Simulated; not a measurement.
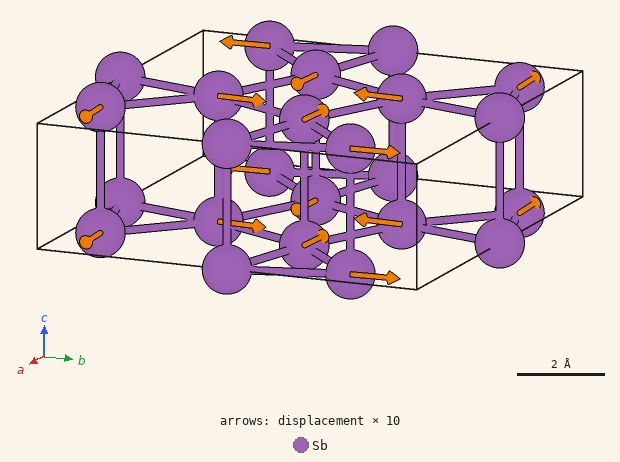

A relaxation of crystalline Sb (a generated structure, set up in P4/mbm) (coarse preliminary run). The starting structure is drawn; orange arrows show the displacements (the part carried along by the change of the cell is left out), magnified 10 times.

The picture is a ball-and-stick view of the cell of the calculation, seen slightly off an axis.

Level of theory: DFT PBE, scalar-relativistic, plane waves, PAW. Set-up: plane-wave cutoff 420 eV; k-point mesh 2 × 2 × 6; occupations gaussian; smearing width 0.1 eV; no spin polarisation; cell and atoms relaxed; force threshold 0.04 eV/Å; at most 70 steps.

### What happened in the run?

Over 4 accepted moves (5 points after the start) the energy falls by 224 meV per atom. Largest force component: 0.83 eV/Å at the start, 0.022 eV/Å at the end. Pressure: 12.98 GPa at the start and 0.13 GPa at the end. At 1 point the geometry stayed and the basis and grid were re-selected for the new cell (energy shift of 1.2 meV per atom at most each time). The largest moves relative to the cell, 0.12 Å, are those of Sb atoms. The drawn cell changes as follows: a = b 9.536 → 10.262 Å (+7.6 %), c 2.984 → 3.060 Å (+2.5 %); the volume changes by +18.7 %. Some distances before and after: Sb–Sb 2.917 → 3.305 Å, Sb–Sb 2.877 → 3.218 Å, Sb–Sb 2.984 → 3.060 Å. The space group stays P4/mbm (No. 127). Cost: 2.3 min on 1 thread of Intel(R) Xeon(R) Platinum 8488C (Sapphire Rapids) (shared host), peak memory 0.72 GiB.
